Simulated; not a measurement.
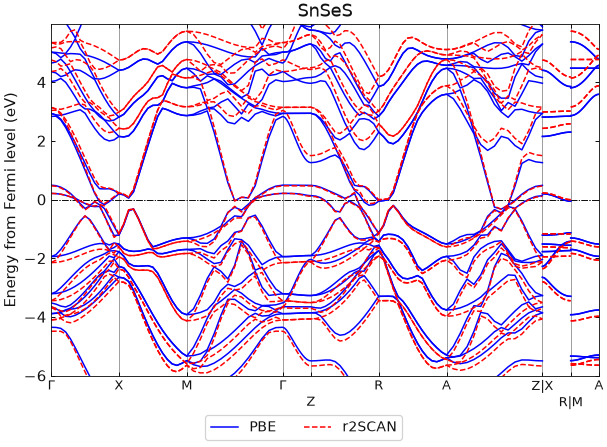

Band structures of SnSeS, space group P4/nmm, 6 atoms in the cell, by two methods on the same cell. Each is counted from its own Fermi level.

What changes from one method to the other?

Both give a metal. The 5 bands that come within 1 eV of the Fermi level differ by 0.11 eV on average and by 0.30 eV at most (between M and Γ).

Settings. PBE: DFT PBE, scalar-relativistic, plane waves, PAW, no spin polarisation, 10×10×4 k mesh, 420 eV cutoff, Gaussian smearing of 0.1 eV. r2SCAN: DFT r2SCAN, scalar-relativistic, plane waves, PAW, no spin polarisation, 10×10×4 k mesh, 500 eV cutoff, Gaussian smearing of 0.1 eV.

The structure is an invented one, so it need not be a known or stable phase.

Of two timed runs behind this (inputs of 6 atoms), the shorter took 63 s of wall time and the longer 90 s, on one thread of Intel Xeon 6975P-C (Granite Rapids). The hosts were shared with other jobs. The program was a development build.
